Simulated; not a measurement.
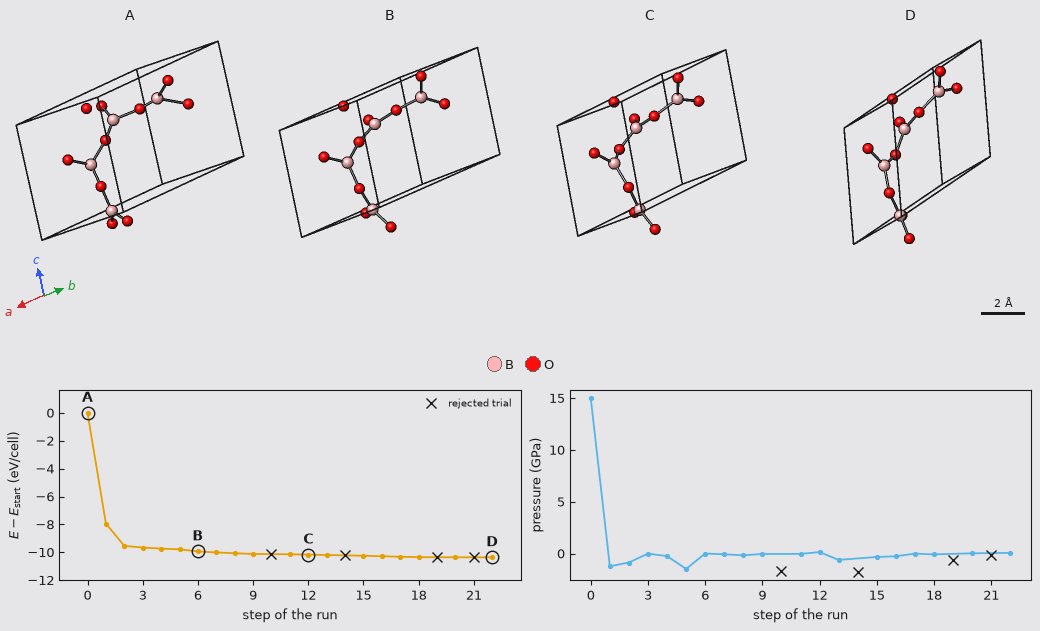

Frames of a relaxation of a crystal of B₂O₃ (a generated structure, set up in P1) (coarse preliminary run), marked on the history of the run. A ball-and-stick model of the cell of the calculation, seen from a free direction.

Level of theory: DFT PBE, scalar-relativistic, plane waves, PAW. Settings: plane-wave cutoff 420 eV; k-point mesh 4 × 4 × 4; occupations gaussian; smearing width 0.1 eV; no spin polarisation; cell and atoms relaxed; force threshold 0.025 eV/Å; at most 60 steps.

Question: Describe the path.

Answer: The run was cut off at its time limit before it had confirmed the relaxation, so the last structure need not be the relaxed one. The atom that moves furthest relative to the cell is an O atom (0.77 Å roughly along [0 1 2]). By element the largest moves are O 0.77 Å, B 0.51 Å. The volume changes by −29.0 %, with a 6.649 → 5.750 Å (−13.5 %), b 6.742 → 5.774 Å (−14.4 %), c 6.443 → 6.449 Å (+0.1 %), α 109.3° → 106.3°, β 109.2° → 127.6°, γ 109.3° → 89.8°. Among the contacts that change: B–O 0.998 → 1.373 Å, B–O 1.735 → 1.371 Å, B–O 1.629 → 1.374 Å, B–O 1.145 → 1.380 Å. Among the angles between lasting bonds that change: B–O–B 171.6° → 136.4°, B–O–B 165.2° → 131.6°, B–O–B 168.0° → 135.4°. The space group stays P1 (No. 1). After 18 accepted moves (22 points after the start) the energy has fallen by 10.361 eV per cell of the calculation. Largest force component: 35 eV/Å at the start, 0.054 eV/Å at the end. The pressure goes from 14.97 to 0.06 GPa. The line search rejected the trial steps at points 10, 14, 19, 21 of the run, counted from 0. From step 0 to 6: an O atom moves most (0.72 Å), volume −10.2 %, energy −9.937 eV per cell of the calculation. From step 6 to 12: an O atom moves most (0.61 Å), volume −9.1 %, energy −0.232 eV per cell of the calculation. From step 12 to 22: an O atom moves most (0.39 Å), volume −13.1 %, energy −0.192 eV per cell of the calculation.

Timing: the PBE cell relaxation behind this (10 atoms in its input) was stopped at its time limit after 9 min of wall time on one thread of Intel Xeon at 2.7 GHz, with a peak memory of 0.55 GiB. The command was `dft run input.yaml --threads 1 --pin off --max-ram 2560MiB --backend cpu --events-out ev --progress --plain --runs-dir out`. The host was shared, so the time is rough. The program was a development build.
